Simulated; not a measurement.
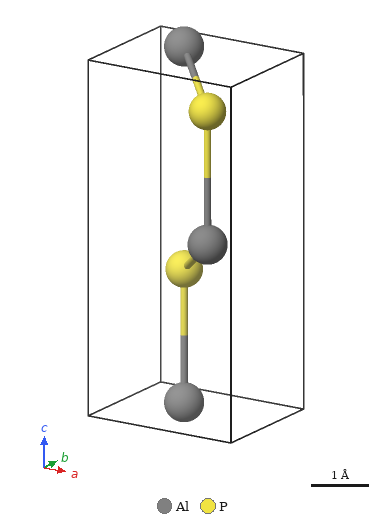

Ball-and-stick drawing of the structure, looking slightly off an axis. Thin lines show the unit cell, with boundary atoms drawn in all their periodic places.

AlP, a = 3.85 Å, b = 3.86 Å, c = 6.35 Å, α = 90.00°, β = 90.00°, γ = 119.92°.

Run with DFT, r2SCAN, plane waves, PAW and these settings: cutoff 500 eV, Brillouin-zone sampling on a 12×12×4 mesh, no spin polarisation.

Metal or not?

A semiconductor at this level, with a gap of 2.28 eV, indirect; the smallest direct gap is 2.93 eV.

What pressure does the calculation give for this cell?

The computed pressure is 0.3 GPa (compressed: it would expand).

Origin of the cell: a structure type filled with these elements by a generator (whether the compound takes this form wasn't checked). The cell was then strained or its atoms displaced on purpose. A calculation with the program used it as input.

The r2SCAN single point behind this (4 atoms in its input) took 12 s of wall time on 4 threads (processor not recorded). The program was a development build.
